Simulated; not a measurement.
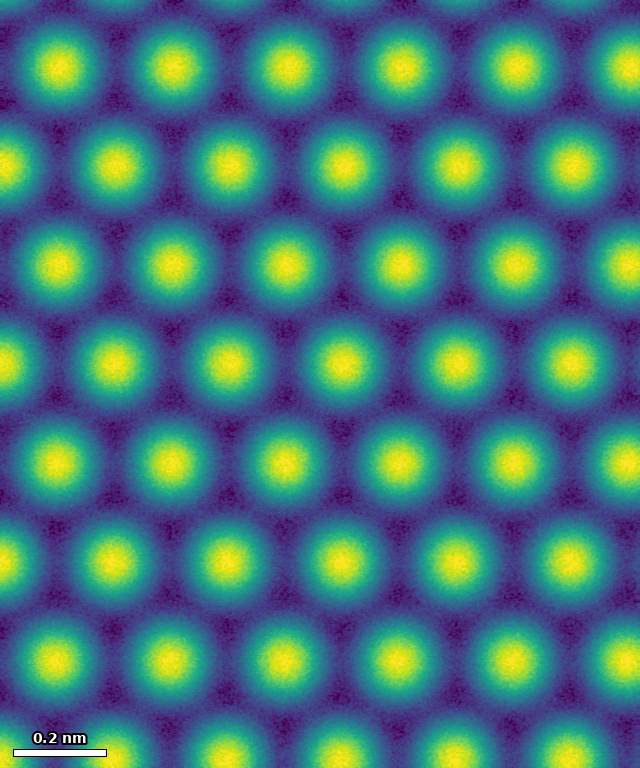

Dark-field STEM-like image of Sb (Pm-3m, No. 221) along [111]. The image is simulated as a sum over atoms of Z^1.7, blurred by a 1.30 Å probe (no channelling). The probe carries 15 % of its weight in a tail 2.5 times as wide. The display is stretched by a gamma of 0.65; percentages refer to the linear signal. Shot noise and a slight drift were added. Model: the end point of a relaxation with the program, DFT PBEsol, scalar-relativistic, plane waves, PAW; the starting structure was generated, so it need not be a known form of this composition.

What can be read from this image?

Answer. The columns repeat on a hexagonal net with a repeat of 2.50 Å (plane group p6mm). All columns are alike (Sb). The shortest distance between visible columns is 2.50 Å in projection. Along the beam the structure repeats every 5.30 Å (by the cell; the image doesn't show it).

Time and hardware: the PBEsol cell relaxation behind this took 1.8 min (wall time) on one thread (processor not recorded). The program was a development build.
